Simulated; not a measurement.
System: Mg (space group Im-3m).

Method: plane-wave DFT, scalar-relativistic PAW made under PBE with cores redone for the functional, no dispersion; the given relaxed cell is scaled uniformly, energy at zero smearing counts from the unscaled cell, pressure at the given Fermi-Dirac smearing is positive in compression. All runs: no spin polarisation.

```csv
setting,value
smearing width,0.1 eV
k mesh,14×14×14
```

Settings that differ: r2SCAN: wave cutoff 500 eV; PBE: wave cutoff 420 eV; V(given) differs: r2SCAN 22.50 Å³/atom, PBE 22.93 Å³/atom.

Predict the pressure against V/V(given), with one curve for each functional. The cases: r2SCAN; PBE.

The fitted equilibrium volumes, smallest first, are r2SCAN 22.54, PBE 22.92 Å³/atom. The fitted bulk moduli, smallest first, are PBE 35.5, r2SCAN 39.0 GPa. For r2SCAN, the pressure falls from 6.48 GPa at V/V(given) 0.88 to −3.49 GPa at 1.12, and changes sign near 1.00. For PBE, the pressure falls from 5.86 GPa at V/V(given) 0.88 to −3.15 GPa at 1.12, and changes sign near 1.00.

r2SCAN:
```json
{"V/V(given)": "0.88", "pressure (GPa)": "6.48"}
{"V/V(given)": "0.92", "pressure (GPa)": "3.92"}
{"V/V(given)": "0.96", "pressure (GPa)": "1.82"}
{"V/V(given)": "1.00", "pressure (GPa)": "0.08"}
{"V/V(given)": "1.04", "pressure (GPa)": "-1.34"}
{"V/V(given)": "1.08", "pressure (GPa)": "-2.52"}
{"V/V(given)": "1.12", "pressure (GPa)": "-3.49"}
```

PBE:
```json
{"V/V(given)": "0.88", "pressure (GPa)": "5.86"}
{"V/V(given)": "0.92", "pressure (GPa)": "3.51"}
{"V/V(given)": "0.96", "pressure (GPa)": "1.59"}
{"V/V(given)": "1.00", "pressure (GPa)": "0.02"}
{"V/V(given)": "1.04", "pressure (GPa)": "-1.26"}
{"V/V(given)": "1.08", "pressure (GPa)": "-2.30"}
{"V/V(given)": "1.12", "pressure (GPa)": "-3.15"}
```

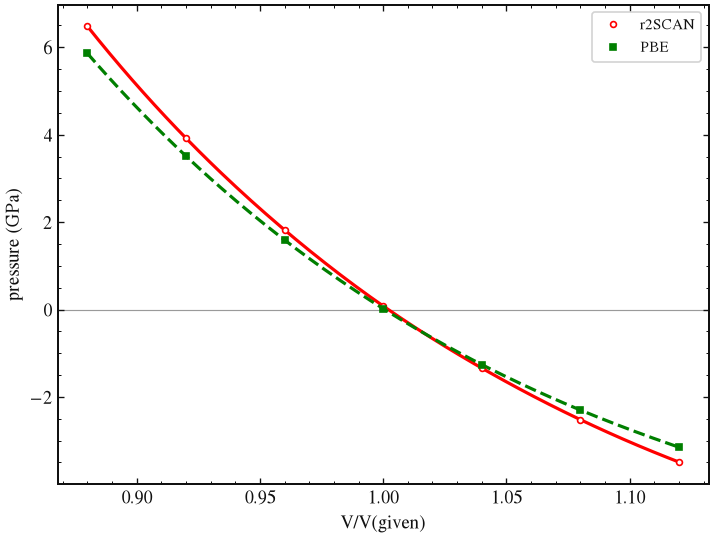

Wall times: PBE equation of state (7 runs), 2 to 3 s each; r2SCAN equation of state (7 runs), 3.1 to 5.3 s each. They ran on one thread of Intel Xeon Platinum 8259CL (Skylake/Cascade Lake). Launch command: `dft run input.yaml --threads 1 --pin off --max-ram 3584MiB --backend cpu --events-out ev --progress --plain --runs-dir out`. This isn't a like-for-like benchmark. The hosts were shared, and the program was a development build.
